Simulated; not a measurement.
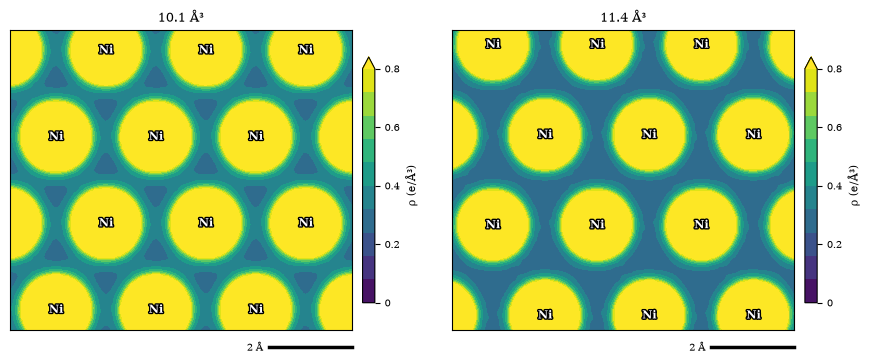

Ni. The valence electron density of cells scaled evenly to different volumes (given per atom above each panel), on the (001) plane of each (indices in the axes of the cell below), at one length scale and on one colour scale.

A generated structure, not necessarily the stable one; computed without spin polarisation.

Theory: DFT, BLYP, plane waves (420 eV) with PAW, scalar-relativistic.

The largest cell:

```
Ni
1.0
     2.52507    0.00000    0.00000
    -1.26254    2.18678    0.00000
     0.00000    0.00000    8.28006
Ni
4
Direct
  0.00000 0.00000 0.00000
  0.00000 0.00000 0.50000
  0.33333 0.66667 0.25000
  0.66667 0.33333 0.75000
```

| volume (Å³/atom) | Ni–Ni contact in the plane (Å) | ρ at its midpoint (e/Å³) | pressure (GPa) | 
| --- | --- | --- | --- |
| 10.06 | 2.420 | 0.362 | 29.8 | 
| 10.52 | 2.456 | ? | ? | 
| 11.43 | 2.525 | 0.294 | 0.0 | 

Estimate the missing row, and compare with the calculation.

Over the known rows ln ρ falls by 1.98 per Å of Ni–Ni distance (the line through the two), which gives 0.337 e/Å³ at 2.456 Å; the calculation gives 0.337 e/Å³. For the pressure, a straight line in volume between the neighbouring rows gives 19.8 GPa; the calculation gives 17.4, lower because pressure rises ever faster on compression.

Run times: 3 timed runs behind this (BLYP equation of state; inputs of 4 atoms) took 5.4 to 6.2 s of wall time each, on 2 threads of AMD EPYC 7R43 (Zen 3). Launch command: `dft run input.yaml --threads 2 --pin off --max-ram 5120MiB --backend cpu --events-out ev --progress --plain --runs-dir out`. The hosts were shared, and the program was a development build.
